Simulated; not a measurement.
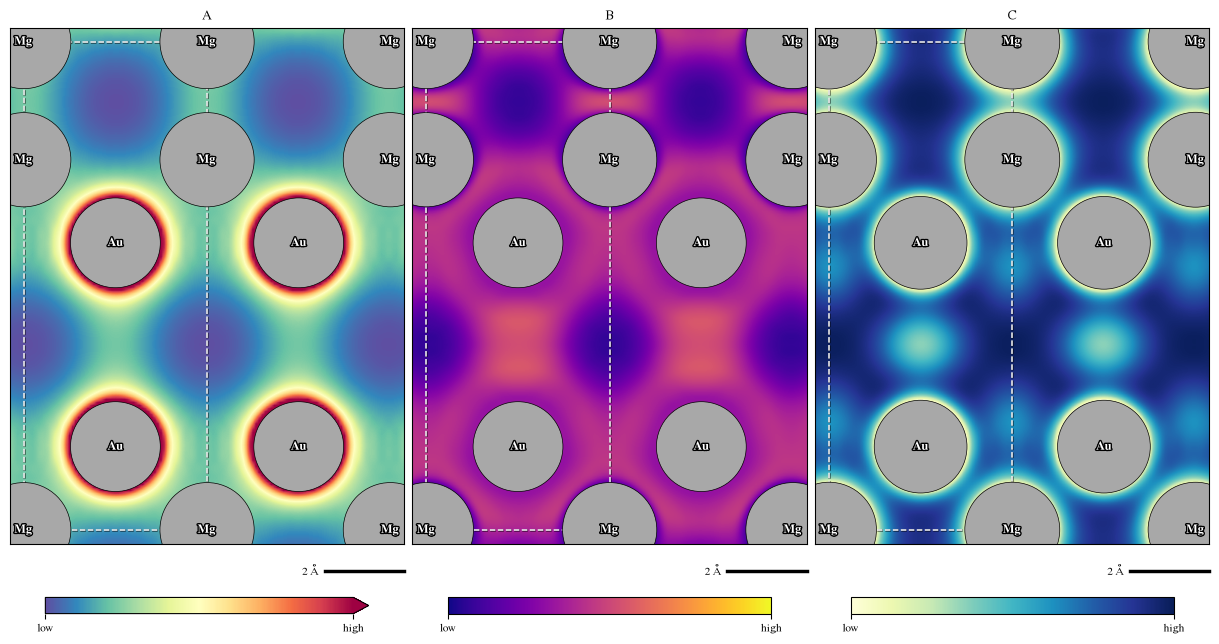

Mg₃Au: 3 fields on the (11̄0) plane of the conventional cell, with unlabelled colour scales. Grey discs cover the atomic cores.

Space group P4₂/mnm; a structure from a database of computed crystals, not necessarily the ambient phase; a generated structure, not necessarily the stable one; changed on purpose from its base cell (volume × 1.06, shape and atoms relaxed); computed pressure about −3 GPa in this cell.

These are results of an electronic-structure code, DFT PBE, scalar-relativistic, plane waves, PAW, not measurements.

> Match the panels to the quantities (electron localisation function, electrostatic potential energy of an electron and valence pseudo-density).

Panel A: valence pseudo-density. Panel B: electron localisation function. Panel C: electrostatic potential energy of an electron (low next to the atoms, rising into the space between them). From the grid: Mg–Mg (2.98 Å): ρ is about 0.11 e/Å³ halfway; the ELF reaches about 0.50 near the midpoint.

Cost: the PBE fixed-volume relaxation behind this (16 atoms in its input) needed 4.1 min on one thread of AMD EPYC 7R43 (Zen 3), with a peak memory of 1.1 GiB. The host was shared, so the time is rough. The program was a development build.
